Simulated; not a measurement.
System: a slab cut from GdGa₂ (slab content Gd₃Ga₆), space group P6/mmm (No. 191) (cell built by us, not taken from a database).

The given structure:
```xyz
3
Lattice="4.2419 0.0000 0.0000 -2.1210 3.6736 0.0000 0.0000 0.0000 4.1712" Properties=species:S:1:pos:R:3 pbc="T T T"
Gd    0.0000    0.0000    0.0000
Ga    0.0000    2.4491    2.0856
Ga    2.1209    1.2245    2.0856
```

Computed with an electronic-structure code: spacing and rumpling of the atomic planes of a slab cut from the relaxed bulk cell along the Miller plane (conventional indices), bottom to top, after all atoms relax, plane waves with PAW datasets, Γ-centred k mesh. Level: PBE+U, collinear spin. Hubbard U_eff: Gd f 6 eV.

space group in which the indices count 191; Miller index h 1; Miller index k 0; Miller index l 0; top plane Ga; bottom plane Gd; planes 9; surface cell (1, 1); slab thickness as cut 9.8 Å; vacuum 15 Å; surface area 17.69 Å²; surface a 4.242 Å; surface b 4.171 Å; surface angle 90 °; slab atoms 9; wave cutoff 420 eV; k mesh 7×7×1; occupations Gaussian; smearing width 0.1 eV; boundary dipole corrected; magnetic start parallel.

Predict the spacing change of each pair of planes. The cases: 1–2; 2–3; 3–4; 4–5; 5–6; 6–7; 7–8; 8–9.

The least value, −0.578 Å, is that of 1–2, and the largest, 0.243 Å, that of 2–3. In rising order: 1–2 (−0.578), 6–7 (−0.086), 3–4 (−0.051), 8–9 (−0.019), 5–6 (0.016), 4–5 (0.046), 7–8 (0.143), 2–3 (0.243), in Å. The spacing to next, in Å, is 0.647 for 1–2, 1.468 for 2–3, 1.174 for 3–4, 1.270 for 4–5, 1.240 for 5–6, 1.139 for 6–7, 1.367 for 7–8 and 1.206 for 8–9. The content of the two planes is Gd and Ga for 1–2, Ga and Ga for 2–3, Ga and Gd for 3–4, Gd and Ga for 4–5, Ga and Ga for 5–6, Ga and Gd for 6–7, Gd and Ga for 7–8 and Ga and Ga for 8–9.

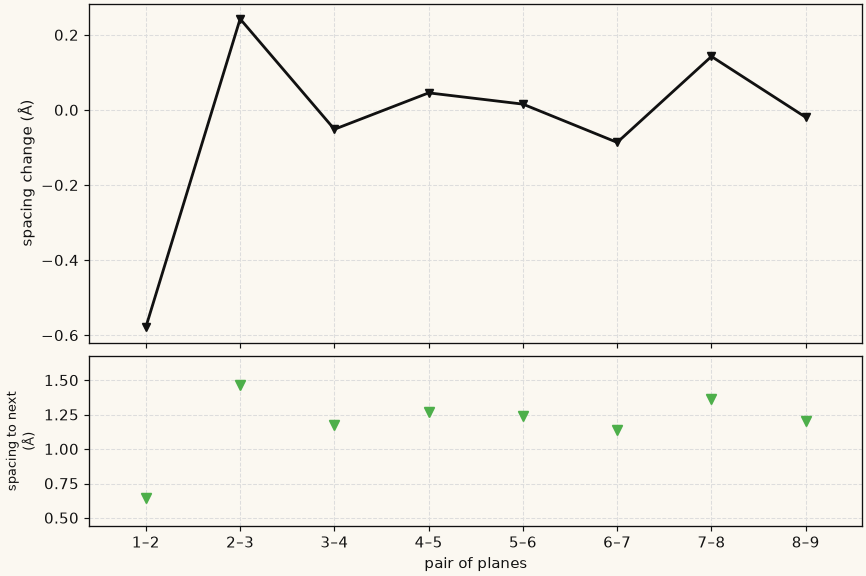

Limits of the calculation: bands overlap; electrons spill into the vacuum; no spin-orbit coupling, which matters for these elements; state may not be the lowest; state of the open shells carried from another run; xc potential rough in thin density.

Wall times: PBE+U cell relaxation (3 atoms), 39 s; PBE+U single point (2 runs, 3 to 9 atoms), 2.8 to 96 s each; PBE+U relaxation (9 atoms), 4.6 min. They ran on 4 threads of AMD EPYC 7B13 (Zen 3). Launch command: `dft run input.yaml --threads 4 --pin off --max-ram 10240MiB --backend cpu --events-out ev --progress --plain --runs-dir out`. The times give a sense of scale, and aren't a controlled comparison. The hosts were shared, and the program was a development build.
